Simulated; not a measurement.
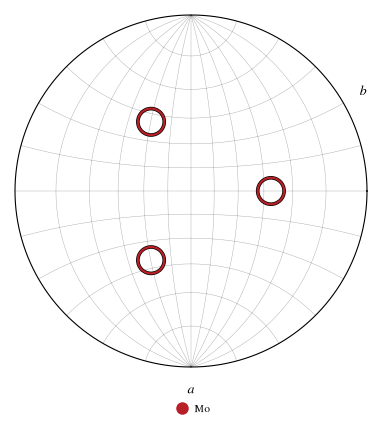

Crystal: Te2Mo, the input geometry of an electronic-structure calculation (not necessarily at equilibrium); the starting structure was generated, so it need not be a known form of this composition. Directions from one tellurium atom at (2/3, 1/3, 0.084) to its bonded neighbours, in stereographic projection down c (filled: above the plane of the page or in it, open: below). Symmetry computed with spglib at a tolerance of 0.002 Å; standard conventional cell.

Neighbours are counted up to 3.48 Å for Mo.

```
CELL_PARAMETERS angstrom
3.54682 0.00000 0.00000
-1.77341 3.07163 0.00000
0.00000 0.00000 21.31241
ATOMIC_POSITIONS crystal
Mo 0.00000 0.00000 0.00004
Te 0.33333 0.66667 0.24924
Te 0.66667 0.33333 0.08405
Mo 0.66667 0.33333 0.33337
Te 0.00000 0.00000 0.58258
Te 0.33333 0.66667 0.41739
Mo 0.33333 0.66667 0.66670
Te 0.66667 0.33333 0.91591
Te 0.00000 0.00000 0.75072
```

How many neighbours are there, and at what angles?

Answer. 3: 3 Mo at 2.72 Å. Angles between bonds: 81° (3×).

What is the site's symmetry in the crystal?

Answer. Point group 3m (C3v), order 6: one threefold axis, three mirror planes. In R3m, No. 160, hexagonal axes this is Wyckoff position 3a.

Cost: the HSE06 single point behind this (3 atoms in its input) took 78 s of wall time on 4 threads (processor not recorded). Command: `dft run input.yaml --threads 4 --pin off --max-ram 3686MiB --backend cpu --events-out ev --progress --plain --runs-dir out`. The program was a development build.
